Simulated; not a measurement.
**Run report: BeS, single-point calculation**

BeS (slab, 2 atoms in the cell), computed with DFT, PBE, plane waves, norm-conserving potentials, no spin polarisation.

Some settings of this run were made unusual or wrong on purpose. Figures and captions count atoms from 1; the log counts them from 0 in places.

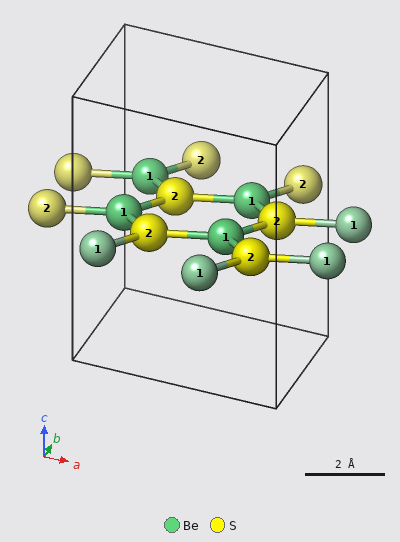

Figure 1. The structure (ball-and-stick view of the 2 × 2 repeat of the cell, with the vacuum cut short, seen slightly off an axis; neighbours outside the cell are drawn fainter; atoms are numbered from 1 in the order of the input).

Outcome:

```tsv
quantity	value
outcome	converged
electrons treated	10
free energy	−415.4359 eV
Fermi energy	−3.973 eV
largest force (length of the vector)	0.004 eV/Å
hardware	2 threads of AMD EPYC (Zen 5), 16 GiB of memory available, shared host
peak memory	0.27 GiB
```

A setting was made wrong on purpose: a cutoff far too low (`basis.ecutwfc`). The plane-wave basis is far from complete, so energies, forces and above all the stress are wrong. The program still converged; that alone doesn't make its numbers results for the intended system. The program warns: the cutoff is below the recommended one; the density in the vacuum is higher than it should be, so vacuum levels may be off.

Input file:
```yaml
crystal:
  lattice:
    - [3.4534932684, 0.0, 0.0]
    - [-1.7267466342, 2.9908129022, 0.0]
    - [0.0, 0.0, 16.0001]
  atoms:
    - { symbol: Be, position: [0.3333333333, 0.6666666667, 0.4999961215] }
    - { symbol: S, position: [0.6666666667, 0.3333333333, 0.5000038785] }
kpoints:
  mp_grid: { grid: [12, 12, 1] }
scf:
  occupations: { method: fermi_dirac, width: 0.02 }
  max_iter: 50
hamiltonian:
  xc: pbe
  pseudopotentials: { kind: nc }
output:
  forces: true
  stress: true
  eigenvalues: true
efield:
  axis: 3
  amplitude: 0
  dipole_correction: true
basis:
  ecutwfc: 30
```

Run as:
```bash
dft run input.yaml --threads 2 --pin off --max-ram 4096MiB --backend cpu --events-out ev --progress --plain --runs-dir out
```

The program's output:
```
Warning: basis.ecutwfc = 30 eV is below the records' recommended 1800 eV, and the density's cutoff is lower with it unless basis.ecutrho_ratio is high enough to keep the records' density cutoff: compare with a run at a higher cutoff
Engine: dft, x86_64-unknown-linux-gnu
Pseudopotentials: kind: nc
Pseudopotential: Be, nc, valence charge 4, recommended cutoff 1800 eV (normal), Be.nc.paw
Pseudopotential: S, nc, valence charge 6, recommended cutoff 770 eV (normal), S.nc.paw (PseudoDojo's, or run here from an input of PseudoDojo's: the run reads no file of this project's for it)
Functional definition: PBE
  parameter kappa = 0.804
  parameter beta = 0.06672455060314922
  exchange = pbe_x(kappa = kappa, mu = beta*pi^2/3)
  correlation = pbe_c(beta = beta)
Crystal: 2 atoms, lattice volume = 165.261 Å³
Basis set: ecut = 30 eV, 69 PW (Γ), exchange–correlation on 16×16×60 points (8 copies of the dense FFT grid, shifted against one another)
Bands: 9, of which v1, the nominal top of the filled ones, is band 5 counted from 1 (4 counted from 0)
Symmetry: 6 space group operations
Space group: P3m1 (ITA 156), of the structure as read, at distance tolerance 5.5e-5 Å
k-points: 19 of 144 (time reversal used)
Non-local potential: Be, projectors of the file, l = 0: 2, l = 1: 2
Non-local potential: S, projectors of the file, l = 0: 2, l = 1: 2, l = 2: 2
Initial density: superposition of atomic densities (neutral atoms: chi_scale 0, normalization atom)
Initial wavefunctions: pseudopotential atomic-orbital guess
Functional: x = pbe(κ = 0.804, μ = 0.2195149727645171), c = pbe(β = 0.06672455060314922)
SCF iter   1: F=—  HF=-441.162675 eV  |F-HF|=—  |Δ(HF+E_count)|=         —  Δρ=2.04e-1  dr2=6.74e1  ethr=3.10e-3  p=0.000 e·Å  D=3.02e-6 V/Å  ΔV_dip=-0.00 eV  dr2_dipole=8.81e-8  V_vac-E_F(+/−)=1.68/1.68 eV  ⟨swp⟩=5.7  Hψ=1171  notcnv=0
efield: sawtooth ramp at fractional position 0.9500 (placed from the atoms, in the widest stretch of the axis that holds none; the zero of the levels goes with the place), width 0.1000; the density the first Hamiltonian is built on has a dipole p = 0.000 e·Å; the dipole correction subtracts the counter field D = 3.02e-6 V/Å, which shifts the + side's vacuum level by -0.00 eV against the − side's; the planar-averaged density in the ramp window peaks in size at 7.0e-3 e/Å³
preconditioner: auto → LDOS  [insulator: Δε(μ)=0.078 eV  Ē_g=4.881 eV  σ=0.020 eV  W_gap=0.71  n_scr=8 (ndim 8)  ℏωp=7.1 eV  f_vac=0.445  D(μ)=1.00/eV (n_scr^D=4)  ε∞_Penn≈3.1  β→1.0]
SCF iter   2: F=—  HF=-416.446581 eV  |F-HF|=—  |Δ(HF+E_count)|=    2.47e1  Δρ=1.11e-2  dr2=7.94e-1  ethr=3.10e-3  p=-0.000 e·Å  D=-3.80e-5 V/Å  ΔV_dip=0.00 eV  dr2_dipole=1.96e-7  V_vac-E_F(+/−)=9.33/9.42 eV  ⟨swp⟩=6.1  Hψ=1111  notcnv=0  defer=6
SCF iter   3: F=—  HF=-416.235034 eV  |F-HF|=—  |Δ(HF+E_count)|=   2.12e-1  Δρ=4.15e-3  dr2=1.52e-1  ethr=3.10e-3  p=-0.000 e·Å  D=-1.51e-5 V/Å  ΔV_dip=0.00 eV  dr2_dipole=1.92e-9  V_vac-E_F(+/−)=10.01/10.14 eV  ⟨swp⟩=3.6  Hψ=452  notcnv=0
SCF iter   4: F=—  HF=-416.155977 eV  |F-HF|=—  |Δ(HF+E_count)|=   7.91e-2  Δρ=1.10e-3  dr2=1.84e-2  ethr=1.52e-3  p=-0.000 e·Å  D=-6.82e-5 V/Å  ΔV_dip=0.00 eV  dr2_dipole=4.07e-9  V_vac-E_F(+/−)=9.17/9.28 eV  ⟨swp⟩=3.3  Hψ=449  notcnv=0
SCF iter   5: F=—  HF=-416.144434 eV  |F-HF|=—  |Δ(HF+E_count)|=   1.15e-2  Δρ=3.36e-4  dr2=3.75e-4  ethr=1.84e-4  p=-0.000 e·Å  D=-4.04e-5 V/Å  ΔV_dip=0.00 eV  dr2_dipole=3.70e-10  V_vac-E_F(+/−)=8.36/8.44 eV  ⟨swp⟩=4.5  Hψ=418  notcnv=0
SCF iter   6: F=—  HF=-416.144592 eV  |F-HF|=—  |Δ(HF+E_count)|=   1.58e-4  Δρ=1.22e-4  dr2=4.92e-5  ethr=3.75e-6  p=-0.000 e·Å  D=-3.62e-5 V/Å  ΔV_dip=0.00 eV  dr2_dipole=1.64e-10  V_vac-E_F(+/−)=8.34/8.43 eV  ⟨swp⟩=2.7  Hψ=383  notcnv=0
SCF iter   7: F=—  HF=-415.435989 eV  |F-HF|=—  |Δ(HF+E_count)|=   7.09e-1  Δρ=2.10e-4  dr2=1.12e-4  ethr=4.92e-7  p=-0.000 e·Å  D=-2.99e-5 V/Å  ΔV_dip=0.00 eV  dr2_dipole=7.07e-11  V_vac-E_F(+/−)=8.35/8.44 eV  ⟨swp⟩=3.5  Hψ=481  notcnv=0
SCF iter   8: F=—  HF=-415.435981 eV  |F-HF|=—  |Δ(HF+E_count)|=   7.70e-6  Δρ=1.83e-4  dr2=8.58e-5  ethr=4.92e-7  p=-0.000 e·Å  D=-2.94e-5 V/Å  ΔV_dip=0.00 eV  dr2_dipole=9.90e-11  V_vac-E_F(+/−)=8.35/8.44 eV  ⟨swp⟩=1.0  Hψ=171  notcnv=0
SCF iter   9: F=—  HF=-415.435950 eV  |F-HF|=—  |Δ(HF+E_count)|=   3.15e-5  Δρ=3.50e-5  dr2=3.10e-6  ethr=4.92e-7  p=-0.000 e·Å  D=-2.25e-5 V/Å  ΔV_dip=0.00 eV  dr2_dipole=2.29e-11  V_vac-E_F(+/−)=8.35/8.44 eV  ⟨swp⟩=1.5  Hψ=200  notcnv=0
SCF iter  10: F=—  HF=-415.435949 eV  |F-HF|=—  |Δ(HF+E_count)|=   9.85e-7  Δρ=1.23e-5  dr2=3.72e-7  ethr=3.10e-8  p=-0.000 e·Å  D=-2.33e-5 V/Å  ΔV_dip=0.00 eV  dr2_dipole=1.13e-11  V_vac-E_F(+/−)=8.35/8.44 eV  ⟨swp⟩=1.4  Hψ=196  notcnv=0
SCF iter  11: F=-415.435948 eV  HF=-415.435948 eV  |F-HF|=6.35e-9  |Δ(HF+E_count)|=   1.28e-7  Δρ=2.45e-6  dr2=1.45e-8  ethr=1.00e-9  p=-0.000 e·Å  D=-2.38e-5 V/Å  ΔV_dip=0.00 eV  dr2_dipole=6.91e-12  V_vac-E_F(+/−)=8.35/8.44 eV  ⟨swp⟩=7.1  Hψ=1035  notcnv=0
WARN: efield: at this solve's end the planar-averaged density reaches 8.45e-4 e/Å³ inside the ramp window [0.8875, 0.1125] (bound 1e-5 e/Å³); the window's nearer edge stands 6.20 Å from this solve's nearest atom along the axis. Its work functions, free energy, forces, stress, dipole, levels and responses can be off, and this figure does not tell by how much. The cell may have no vacuum along `efield.axis`. A short vacuum, a low `basis.ecutwfc` or `basis.ecutrho_ratio` and negative occupations (`scf.occupations.method`) can put density there. See the manual's quickstart, § The vacuum guard
SCF 1 converged in 11 iterations: F = -415.435948 eV  dr2 = 1.45e-8
```

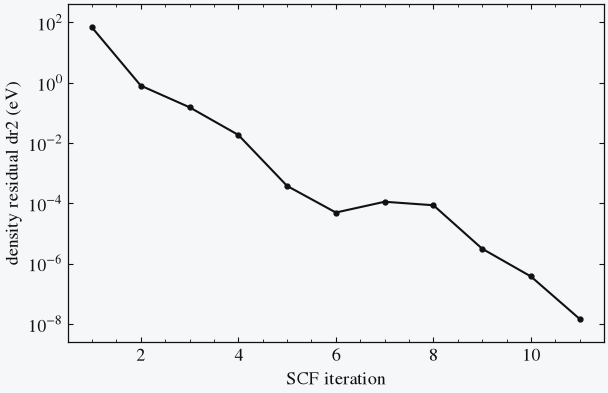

Figure 2. Convergence of the self-consistent field: density residual dr2 against the SCF iteration. The residual comes down, with one marked jump up, by a factor of about 2.5, at step 7.

```
SCF converged after 11 iterations
Free energy (F): -415.435948 eV
Harris-Foulkes:  -415.435948 eV  (|F-HF|=6.35e-9)
Internal energy: -415.433896 eV  (E = F + TS)
E sigma→0 (E₀):  -415.434922 eV
Entropy (-TS):   -0.002052 eV (-1.026 meV/atom)
Fermi energy:    -3.972564 eV
Dipole field:    D = -0.000028 V/Å  (p = -0.000025 e·Å, saw-weighted, corrected)
Work function:   Φ+ = 8.3485 eV (in doubt: plateau slope 2.3e-1 eV/Å)   Φ− = 8.4377 eV (in doubt: plateau slope 1.7e-1 eV/Å)
Levels:          The Fermi level and band energies are counted from a zero that moves with the ramp; work functions are not
Vacuum region:   at the solve's end the planar-averaged density reaches 8.45e-4 e/Å³ inside the ramp window [0.8875, 0.1125] (bound 1e-5 e/Å³)
--- Per-component energies (eV) ---
  E_band       = -174.019120
  E_kinetic    = 126.983070
  E_local      = -1823.516828  (includes V_loc(G=0)·N_el)
  E_nonlocal   = 32.604768
  E_hartree    = 802.771143
  E_xc         = -111.124453
  E_vxc        = -115.631799  (∫ρ·V_xc dr)
  E_efield     = 0.000000  (sawtooth field / dipole correction)
  E_vefield    = 0.000000  (∫n·V_field dr)
  E_ewald      = 556.848404
  E_smearing   = -0.002052  (= −TS)
  E_closure    = 0.000000  (closes the sum)
  Σ components = -415.435948   (vs F -415.435948, Δ=0.00e0)
--- Forces (eV/Å), atoms counted from 1 ---
  atom   1  Be     0.00000000    -0.00000000    -0.00372925
  atom   2  S      0.00000000    -0.00000000     0.00387892
  max |Σ_I F_I| component: 1.50e-4 eV/Å
--- Stress (GPa, compression-positive) ---
       33.164888       0.000000       0.000000
       -0.000000      33.164888       0.000000
       -0.000000       0.000000       1.781967
  P = ⅓ Tr σ = 22.7039 GPa (227.039 kbar)
--- Band table (eV; the first three rows and the last of 19) ---
  k-point 0: bands = ["-37.6497", "-19.9556", "-11.0035", "-11.0035", "-10.4568", "-1.9364", "-1.9364", "-0.2090", "2.2170"]
  k-point 1: bands = ["-38.0319", "-20.6202", "-11.3531", "-11.0949", "-10.4602", "-2.3847", "-1.6146", "-0.0620", "2.3158"]
  k-point 2: bands = ["-38.4240", "-21.8639", "-12.6233", "-10.3009", "-10.1042", "-2.1471", "-0.8584", "0.4293", "2.2420"]
  k-point 18: bands = ["-35.6402", "-24.0519", "-14.8326", "-6.7153", "-4.1732", "-1.5773", "1.3100", "3.3401", "4.0127"]
```

Time and hardware: the run behind this (2 atoms in its input) took 0.11 s of wall time on 2 threads of AMD EPYC 9R45 (Zen 5). The machine was shared with other jobs. The program was a development build.
